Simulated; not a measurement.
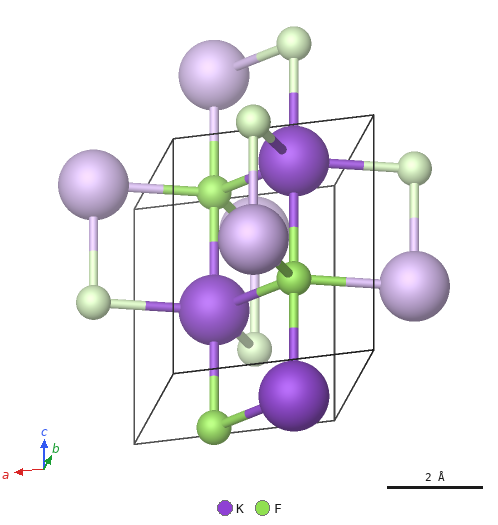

The figure gives a ball-and-stick picture of the atoms, viewed from a general direction. Lines trace the edges of the simulation cell. Bonded neighbours in the next cells are drawn too, in fainter colours.

Full input:
```yaml
crystal:
  lattice:
    - [4.4850021855, 0.0, 0.0]
    - [-2.2425010928, 3.8841258287, 0.0]
    - [0.0, 0.0, 5.271295639]
  atoms:
    - { symbol: K, position: [0.3333333333, 0.6666666667, -0.0625] }
    - { symbol: K, position: [0.6666666667, 0.3333333333, 0.4375] }
    - { symbol: F, position: [0.3333333333, 0.6666666667, 0.4375] }
    - { symbol: F, position: [0.6666666667, 0.3333333333, 0.9375] }
kpoints:
  mp_grid: { grid: [6, 6, 4] }
  band_path:
    path:
      - [0.0, 0.0, 0.0]
      - [0.5, 0.0, 0.0]
      - [0.3333333333, 0.3333333333, 0.0]
      - [0.0, 0.0, 0.5]
      - [0.5, 0.0, 0.5]
      - [0.3333333333, 0.3333333333, 0.5]
    npoints: 1
hamiltonian:
  xc: hf
scf:
  occupations: { method: fixed }
  n_extra_bands: 5
output:
  forces: true
  stress: true
  eigenvalues: true
```
Run as:
```sh
dft run input.yaml --threads 2 --pin off --max-ram 2211MiB --backend cpu --events-out ev --progress --plain --runs-dir out
```

The numbers come from an electronic-structure code, Hartree-Fock, plane waves, PAW, using an energy cutoff of 420 eV, 6×6×4 k-mesh, no spin polarisation.

> Classify it as metallic or gapped, with the value.

An insulator at this level, with a gap of 15.88 eV, direct.

> What is the pressure at this volume?

The computed pressure is 1.8 GPa (compressed: it would expand).

The starting point was a structure type filled with these elements by a generator (whether the compound takes this form wasn't checked). Earlier steps of the study may have refined or changed the cell and positions. The program was used for an electronic-structure calculation on it.

Timing: a run of the calculation behind this (4 atoms in its input) needed 3.1 min of wall time on 2 threads of Arm Neoverse N1. The host was shared with other jobs. The program was a development build.
